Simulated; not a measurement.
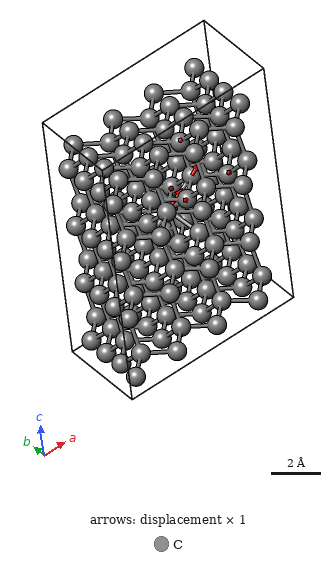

This is a relaxation of a defect cell of composition C129. The starting structure is drawn; red arrows show the displacements, at their true length.

A ball-and-stick model of the cell of the calculation (origin shifted), seen slightly off an axis.

Level of theory: DFT, PBEsol, PAW, plane waves. Set-up: plane-wave cutoff 420 eV; k-point mesh 1 × 1 × 1; mesh shifted by (0.25, 0.25, 0.25); no spin polarisation; atoms relaxed in a fixed cell; force threshold 0.03 eV/Å; at most 80 steps.

Question: What did the optimiser do to the structure, and how much energy did it gain?

Answer: The energy falls by 15.661 eV per cell of the calculation in 13 geometry steps. Largest force component: 6.5 eV/Å at the start, 0.019 eV/Å at the end. The largest move is that of a C atom, 1.11 Å along [1 −1 1]. The lattice vectors keep their values. Near-neighbour distances that change, for instance: C–C 1.781 → 2.952 Å, C–C 1.533 → 2.445 Å, C–C 1.521 → 2.186 Å, C–C 1.553 → 2.187 Å. Near contacts open: C–C (1.52 → 2.19 Å), C–C (1.53 → 2.45 Å), C–C (1.54 → 2.45 Å), C–C (1.78 → 2.95 Å). Bond angles that change, for instance: C–C–C 178.9° → 117.6°, C–C–C 177.1° → 117.3°, C–C–C 55.3° → 109.0°. The run took 31 s on 1 × NVIDIA GB300 with 8 threads of Arm Neoverse-V2, peak memory 2 GiB.
